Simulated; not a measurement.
**Density-of-states calculation of MoPt2 (part 2 of 2)**

Continued. System: MoPt2 (P4₂/mnm, 6 atoms in the cell). Method: DFT with PBE0, PAW plane waves, no spin polarisation; cutoff 420 eV, 2×2×4 k-mesh, Fermi–Dirac smearing. The structure is a generated one, with these elements put on the sites of a known structure type; it need not be a known phase.

Geometry of the input (Å; fractional positions):
```
5.6702  0.0000  0.0000
0.0000  5.6702  0.0000
0.0000  0.0000  3.2318
Mo 0.0000  0.0000  0.0000
Mo 0.5000  0.5000  0.5000
Pt 0.3000  0.3000  0.0000
Pt 0.2000  0.8000  0.5000
Pt 0.7000  0.7000  0.0000
Pt 0.8000  0.2000  0.5000
```

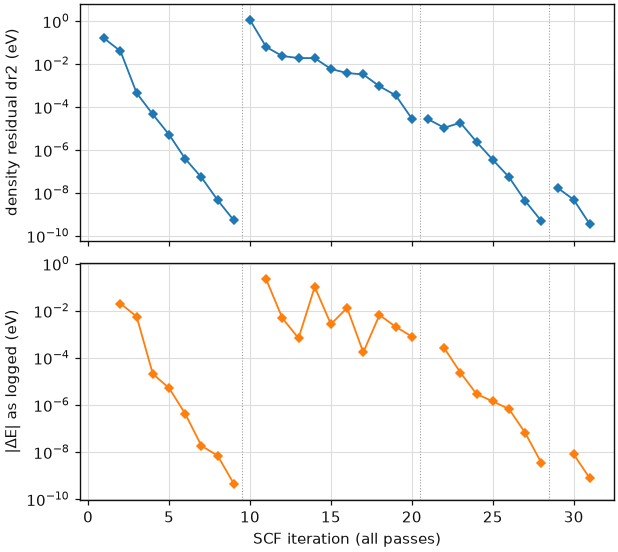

Fig. 1: Convergence of the self-consistent field: density residual dr2 and size of the energy change against the SCF iteration. The run starts with a semilocal functional; after that each stretch between dotted lines is one SCF of the hybrid functional between two exact rebuilds of the exchange operator by the outer loop. Early passes are stopped at a loose threshold. The passes take 9, 11, 8 and 3 iterations.

```
hybrid outer 3: dexx = +2.818e-8 eV, tail = 9.47e-10 eV, Δε = 2.64e-4 eV (about 2.76e-5 eV left of the loop's levels), ΔF = 5.47e-4 eV/Å (tail 9.61e-5)
hybrid SCF converged: 3 outer / 22 inner (+9 warm-up), last move |dexx| = 2.82e-8 eV, tail = 9.47e-10 eV
Stability not checked: this state was not tested for a lower state beside it, because the functional holds exact exchange (a hybrid, or Hartree-Fock), whose exchange loop this test does not read (fock_operator; see scf.lower_state_search)
Free energy (F): -59994.797521 eV
Frozen-core exchange: fock
Harris-Foulkes:  -59994.797521 eV  (|F-HF|=2.76e-10)
Internal energy: -59994.764710 eV  (E = F + TS)
E sigma→0 (E₀):  -59994.781116 eV
Entropy (-TS):   -0.032811 eV (-5.468 meV/atom)
Fermi energy:    19.279606 eV
--- Per-component energies (eV) ---
  E_band       = -1271.137688
  E_kinetic    = 3477.689608
  E_local      = -9928.271266  (includes V_loc(G=0)·N_el)
  E_nonlocal   = 1099.014597
  E_hartree    = 3745.695363
  E_xc         = -1098.103799
  E_vxc        = -1296.342879  (∫ρ·V_xc dr)
  E_exx        = -381.690251  (= α·E_x^exact, valence–valence)
  E_paw        = -44171.626672  (= ΣΔE_a)
  E_vpaw       = -1351.238141  (= ΣTr[D̂ρ^β])
  E_aug_tail   = 0.000869  (compensation charges beyond the density's cutoff)
  E_ewald      = -12728.437949
  E_core_change = -9.035211  (= ΣΔE_core)
  E_smearing   = -0.032811  (= −TS)
  E_closure    = -0.000001  (closes the sum)
  Σ components = -59994.797521   (vs F -59994.797521, Δ=0.00e0)
--- Forces (eV/Å), atoms counted from 1 ---
  atom   1  Mo     0.00000000    -0.00000000     0.00000000
  atom   2  Mo    -0.00000000     0.00000000     0.00000000
  atom   3  Pt    -2.32097174    -2.32097174     0.00000000
  atom   4  Pt     2.32097174    -2.32097174     0.00000000
  atom   5  Pt     2.32097174     2.32097174     0.00000000
  atom   6  Pt    -2.32097174     2.32097174     0.00000000
  max |Σ_I F_I| component: 8.88e-16 eV/Å
--- Stress (GPa, compression-positive) ---
       45.187626       0.000000       0.000000
        0.000000      45.187626       0.000000
        0.000000       0.000000      60.701318
  P = ⅓ Tr σ = 50.3589 GPa (503.589 kbar)
--- Band table (eV; the first three rows and the last of 9) ---
  k-point 0: bands = ["-84.5124", "-84.5094", "-84.5094", "-84.5086", "-47.1566", "-47.1044", "-37.8641", "-37.8641", "-37.8210", "-37.7814", "-37.6139", "-37.5755", "-37.5755", "-37.5747", "-37.1474", "-37.1235", "-37.1235", "-37.0915", "-19.9561", "-19.9561", "-19.9485", "-19.8922", "-19.7698", "-19.7698", "9.2470", "9.6451", "10.5769", "11.0139", "11.0139", "11.2079", "12.1105", "12.4055", "12.4055", "13.4583", "14.0592", "14.0592", "14.1476", "14.5594", "14.6584", "14.6584", "14.8809", "14.9976", "14.9976", "15.3254", "15.8820", "16.1746", "16.3177", "16.4894", "18.6735", "19.2907", "19.2907", "20.1445", "20.1445", "22.0521", "23.2978", "23.3629", "23.3629", "23.8137", "24.0458", "24.4945"]
  k-point 1: bands = ["-84.5114", "-84.5087", "-84.5087", "-84.5086", "-47.1420", "-47.1052", "-37.8610", "-37.8544", "-37.8544", "-37.8442", "-37.6183", "-37.6183", "-37.5861", "-37.5690", "-37.1393", "-37.1203", "-37.1203", "-37.0993", "-20.0317", "-19.9901", "-19.9150", "-19.9150", "-19.7720", "-19.7720", "10.5017", "10.5027", "10.9115", "10.9115", "11.8873", "12.1249", "12.3107", "12.8293", "13.1450", "13.2119", "13.2119", "13.6415", "14.1808", "14.1808", "14.4663", "14.5447", "14.5447", "14.7258", "15.5697", "15.5697", "15.8209", "16.9687", "17.1565", "17.1565", "17.7905", "19.6558", "19.7579", "20.3657", "20.3657", "22.2391", "22.2995", "22.6621", "22.8513", "22.8513", "23.7752", "24.8460"]
  k-point 2: bands = ["-84.5087", "-84.5087", "-84.5082", "-84.5082", "-47.1172", "-47.1172", "-37.8892", "-37.8892", "-37.8436", "-37.8436", "-37.6626", "-37.6626", "-37.5704", "-37.5704", "-37.1186", "-37.1186", "-37.1172", "-37.1172", "-20.0997", "-20.0997", "-19.8666", "-19.8666", "-19.7860", "-19.7860", "11.3900", "11.3900", "11.4803", "11.4803", "12.1712", "12.1712", "12.7846", "12.7846", "12.9740", "12.9740", "14.1226", "14.1226", "14.1737", "14.1737", "14.7826", "14.7826", "15.1151", "15.1151", "15.6254", "15.6254", "16.7375", "16.7375", "17.0404", "17.0404", "18.2055", "18.2055", "19.9211", "19.9211", "20.7669", "20.7669", "21.9587", "21.9587", "23.9970", "23.9970", "24.9750", "24.9750"]
  k-point 8: bands = ["-84.5086", "-84.5086", "-84.5080", "-84.5080", "-47.1170", "-47.1170", "-37.8874", "-37.8874", "-37.8432", "-37.8432", "-37.6619", "-37.6619", "-37.5710", "-37.5710", "-37.1170", "-37.1170", "-37.1167", "-37.1167", "-20.0983", "-20.0983", "-19.8698", "-19.8698", "-19.7842", "-19.7842", "11.3705", "11.3705", "11.8651", "11.8651", "12.0353", "12.0353", "12.2155", "12.2155", "12.6761", "12.6761", "13.3627", "13.3627", "15.4411", "15.4411", "15.5082", "15.5082", "15.5799", "15.5799", "16.0483", "16.0483", "16.7681", "16.7681", "17.1902", "17.1902", "17.9362", "17.9362", "18.3587", "18.3587", "20.7169", "20.7169", "21.3566", "21.3566", "23.2419", "23.2419", "23.6194", "23.6194"]
--- Löwdin populations: 6 sites ---
  site symbol       q [e]
     0     Mo     14.1214
     1     Mo     14.1214
     2     Pt     17.7941
     3     Pt     17.7941
     4     Pt     17.7941
     5     Pt     17.7941
  spilling = 0.005807 (of n_electrons = 100.000000)
--- Bader charges: 6 sites ---
  site symbol  charge [e]  shift [e]
     0     Mo      1.1081     0.0063
     1     Mo      1.1081     0.0063
     2     Pt     -0.5541     0.0032
     3     Pt     -0.5541     0.0032
     4     Pt     -0.5541     0.0032
     5     Pt     -0.5541     0.0032
  estimated error of the sums over rays = 5.4e-4 e
```

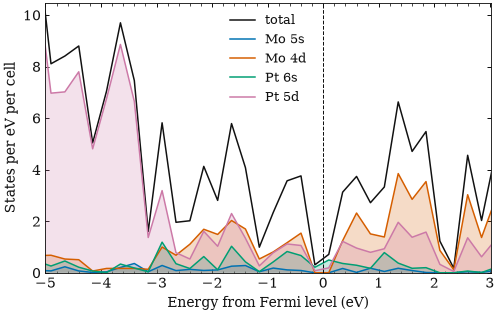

Fig. 2: Density of states (projected on Löwdin-orthogonalised atomic shells), with energies from the Fermi level. There are states at the Fermi level: a metal at this level of theory.

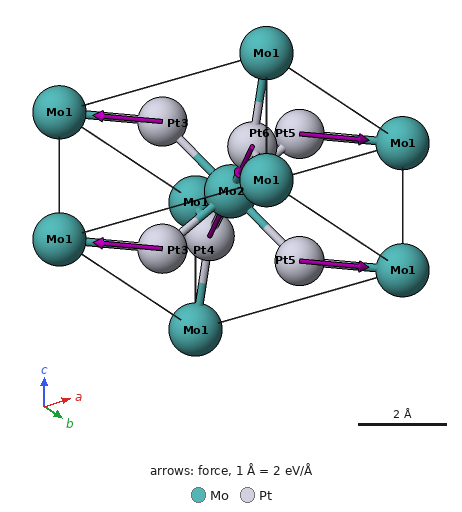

Fig. 3: Forces on the atoms as pink arrows (ball-and-stick view of the cell of the calculation, seen at an oblique angle; atoms are numbered from 1 in the order of the input). The largest act on all 4 Pt atoms (3.28 eV/Å). 

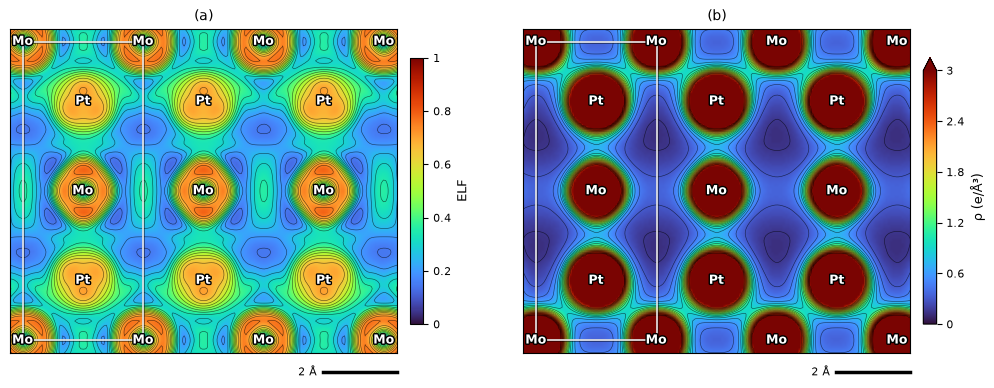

Fig. 4: (a) ELF; (b) valence pseudo-density on the (110) plane of the conventional cell. The section cuts through Mo and Pt sites. Mo–Pt (2.28 Å): the density is about 0.93 e/Å³ at the midpoint; the ELF is about 0.30 at the midpoint; no localised pair between them. Mo–Pt (2.41 Å): ρ is about 0.73 e/Å³ halfway; the ELF is about 0.35 at the midpoint; no localised pair between them. Away from the nuclei the density in this plane falls to 0.12 e/Å³ at its lowest. The strong features right at Mo and Pt lie inside the PAW spheres (semicore, d or f shells) and say nothing about bonding. Core electrons are frozen (PAW), so the fields are smoothed inside the atomic spheres.

### Key numbers

```json
{"quantity": "outcome", "value": "converged"}
{"quantity": "space group (tolerance 0.01 Å)", "value": "P4₂/mnm (136)"}
{"quantity": "electrons treated", "value": "100"}
{"quantity": "free energy", "value": "−59994.7975 eV"}
{"quantity": "Fermi energy", "value": "19.280 eV"}
{"quantity": "pressure", "value": "50.36 GPa"}
{"quantity": "electronic character", "value": "metal"}
{"quantity": "largest force (length of the vector)", "value": "3.282 eV/Å"}
{"quantity": "hardware", "value": "2 threads of an Arm (aarch64) CPU, shared host"}
{"quantity": "wall time", "value": "69 s (CPU time 2.2 min)"}
{"quantity": "peak memory", "value": "1.1 GiB"}
```

### Remarks

The program warns: the exchange loop's threshold is looser than advised for the stress; the SCF threshold is looser than advised for the printed stress. Spin–orbit coupling is left out, which matters for Pt. The k-point mesh is coarse for a cell of this size, so the results may not be converged.
